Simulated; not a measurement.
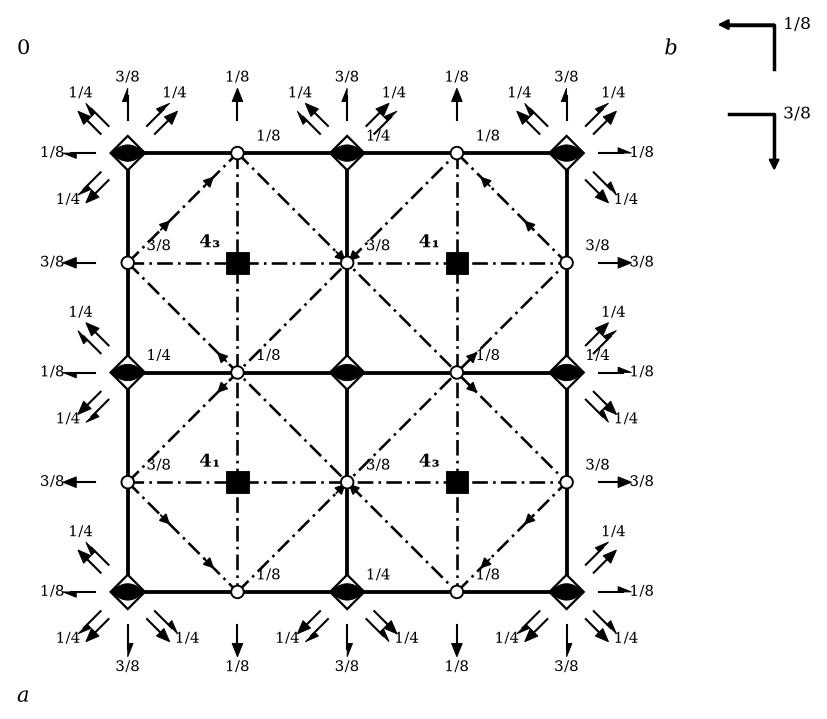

Symmetry elements of a space group, projected down c, computed from the operations of a computed or model structure of composition Te, which need not be its known form.

Graphical symbols as in the International Tables (origin upper left, heights as fractions; handed screw axes are marked by their printed symbols).

Q: Give the Hermann–Mauguin symbol and number.

A: No. 141, I4₁/amd, origin choice 1; body-centred tetragonal, point group 4/mmm, 32 general positions a cell.

Q: List the elements shown.

A: −4 axes along c at (0, 0; inversion point at height 0), (0, 1/2; inversion point at height 1/4), (1/2, 0; inversion point at height 1/4), (1/2, 1/2; inversion point at height 0); 4₃ axes along c at (1/4, 1/4), (3/4, 3/4); 4₁ axes along c at (1/4, 3/4), (3/4, 1/4); inversion centres at (0, 1/4; c height 1/8), (0, 3/4; c height 1/8), (1/4, 0; c height 3/8), (1/4, 1/2; c height 3/8), (1/2, 1/4; c height 1/8), (1/2, 3/4; c height 1/8), (3/4, 0; c height 3/8), (3/4, 1/2; c height 3/8); d glide planes holding c and [1 1 0] or [−1 1 0]; mirror planes normal to a, at x = 0, 1/2; n glide planes normal to a, at x = 1/4, 3/4; mirror planes normal to b, at y = 0, 1/2; n glide planes normal to b, at y = 1/4, 3/4; a b glide plane normal to c at height 1/8; an a glide plane normal to c at height 3/8; 2 axes along [1 1 0] at heights 0, 1/4; 2 axes along [−1 1 0] at heights 0, 1/4; 2 axes along a at height 1/8; 2 axes along b at height 3/8; 2₁ axes along [1 1 0] at heights 0, 1/4; 2₁ axes along [−1 1 0] at heights 0, 1/4; 2₁ axes along a at height 3/8; 2₁ axes along b at height 1/8. Heights repeat every half period; positions are (a, b) fractions, modulo 1.

Q: Write the general positions (in any order).

A: For each centring vector (0, 0, 0), (1/2, 1/2, 1/2):
x, y, z
−y, x+1/2, z+1/4
−x+1/2, −y+1/2, z+1/2
y+1/2, −x, z+3/4
x, −y+1/2, −z+1/4
−y, −x, −z
−x+1/2, y, −z+3/4
y+1/2, x+1/2, −z+1/2
−x, −y+1/2, −z+1/4
y, −x, −z
x+1/2, y, −z+3/4
−y+1/2, x+1/2, −z+1/2
−x, y, z
y, x+1/2, z+1/4
x+1/2, −y+1/2, z+1/2
−y+1/2, −x, z+3/4

Timing: the PBE cell relaxation behind this (4 atoms in its input) needed 8.1 min on one thread of Arm Neoverse V1, with a peak memory of 1.2 GiB. Launch command: `dft run input.yaml --threads 1 --pin off --max-ram 2560MiB --backend cpu --events-out ev --progress --plain --runs-dir out`. The host was shared, so the time is rough. The program was a development build.
